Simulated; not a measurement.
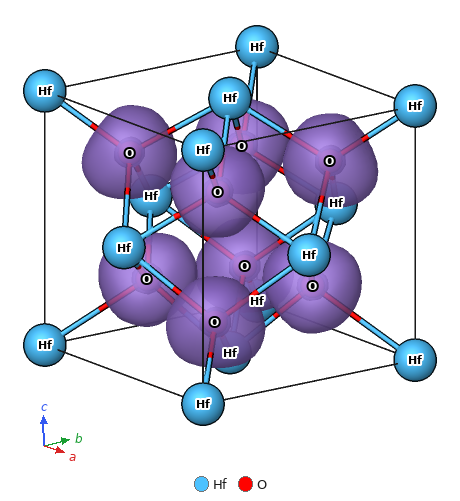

Figure 1: HfO₂. Isosurface of the ELF at 0.6 (purple), seen at an oblique angle. Core shells and regions of very low density are left out. Sticks mark near contacts.

Space group P-43m; a generated structure, not necessarily the stable one.

The calculation used an electronic-structure code, DFT PBEsol, scalar-relativistic, plane waves, PAW.

Identify the bonds, lone pairs and shells in this picture.

The ELF exceeds this value in eight regions wrapped around O (the valence shell of each), counted in one cell of 12 atoms. Regions shared between cells count once.

Values along some short contacts:
Hf–O (2.02 Å): the ELF peaks at about 0.85 in the valence shell of O, 0.6 Å from its nucleus, and drops to about 0.20 between the two atoms; no shared electron pair shows on this line. Hf–O (2.13 Å): the ELF peaks at about 0.85 in the valence shell of O, 0.6 Å from its nucleus, and drops to about 0.20 between the two atoms: no shared electron pair shows on this line.

Run time: the PBEsol cell relaxation behind this (12 atoms in its input) took 43 s (wall time) on 4 threads of Intel Xeon 6975P-C (Granite Rapids), with a peak memory of 0.99 GiB. The host was shared with other jobs. The program was a development build.
